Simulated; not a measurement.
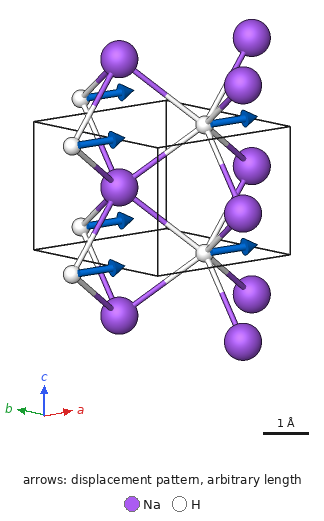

The lowest optical mode of solid NaH (a generated structure), space group P-6m2 (No. 187), at the zone centre. The blue arrows are the displacements of the atoms (eigenvector over the root of the mass), of arbitrary overall length and sign. The picture is a ball-and-stick view of the cell of the calculation, seen from a free direction.

The calculation used DFT PBE, scalar-relativistic, plane waves, PAW.

The input:
```yaml
crystal:
  lattice:
    - [3.3103279941, 0.0, 0.0]
    - [-1.6551639971, 2.8668281378, 0.0]
    - [0.0, 0.0, 3.0247804843]
  atoms:
    - { symbol: Na, position: [0.3333333333, 0.6666666667, 0.5] }
    - { symbol: H, position: [0.6666666667, 0.3333333333, 0.0] }
basis:
  ecutwfc: 420
kpoints:
  mp_grid: { grid: [12, 12, 10] }
hamiltonian:
  xc: pbe
scf:
  occupations: { method: fixed }
output:
  eigenvalues: true
phonons:
  method: dfpt
  dielectric: true
  rigid_motions: translations
  eigenvectors: true
```

Command:
```bash
dft run input.yaml --threads 1 --pin off --max-ram 2560MiB --backend cpu --events-out ev --progress --plain --runs-dir out
```

Frequencies are those without the non-analytic (LO–TO) term.

### Is the structure stable against all modes at this point?

Yes: this softest mode has a real frequency, and so have all others here. That speaks for this wave vector alone: the rest of the zone isn't judged here. This is the E′ mode (doubly degenerate; one member of the set is drawn) at 453 cm⁻¹, the lowest optical level, infrared- and Raman-active by symmetry. The Na atoms hardly move; the H sublattice moves as a whole against them, along a; the kinetic energy is shared as H 96 %, Na 4 %. Its infrared intensity is 45 (D/Å)²/amu for the set.

Time and hardware: the PBE phonon run behind this needed 69 s of wall time on one thread of Arm Neoverse V1, with a peak memory of 0.63 GiB. The host was shared, and the program was a development build.
